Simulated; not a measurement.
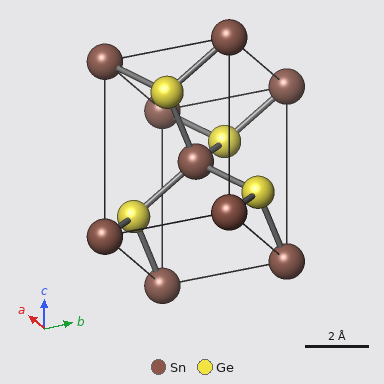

We look at a ball-and-stick model of the crystal from a general direction. The conventional unit cell is outlined; an atom on or near a face, edge or corner is repeated at each equivalent position.

SnGe, space group Imm2 (No. 44), a = 4.26 Å, b = 4.41 Å, c = 6.13 Å, α = 90.00°, β = 90.00°, γ = 90.00°.

All computed values are from DFT, r2SCAN, plane waves, PAW. Settings: wavefunction cutoff 500 eV, k-points about 0.22 Å⁻¹ apart, Fermi-Dirac smearing of 0.02 eV, no spin polarisation.

### Classify it as metallic or gapped, with the value.

No gap: in this calculation bands cross the Fermi level.

### What is the pressure at this volume?

The computed pressure is 0.0 GPa, close to zero. The stress isn't hydrostatic: its largest component is 1.5 GPa in size.

The initial geometry was a structure type filled with these elements by a generator (whether the compound takes this form wasn't checked). The cell was then strained or its atoms displaced on purpose. The program was used for an electronic-structure calculation on it.

The r2SCAN single point behind this (2 atoms in its input) needed 13 s on 4 threads of Arm Neoverse N1, with a peak memory of 0.6 GiB. Command: `dft run input.yaml --threads 4 --pin off --max-ram 3686MiB --backend cpu --events-out ev --progress --plain --runs-dir out`. The host was shared, so the time is rough. The program was a development build.
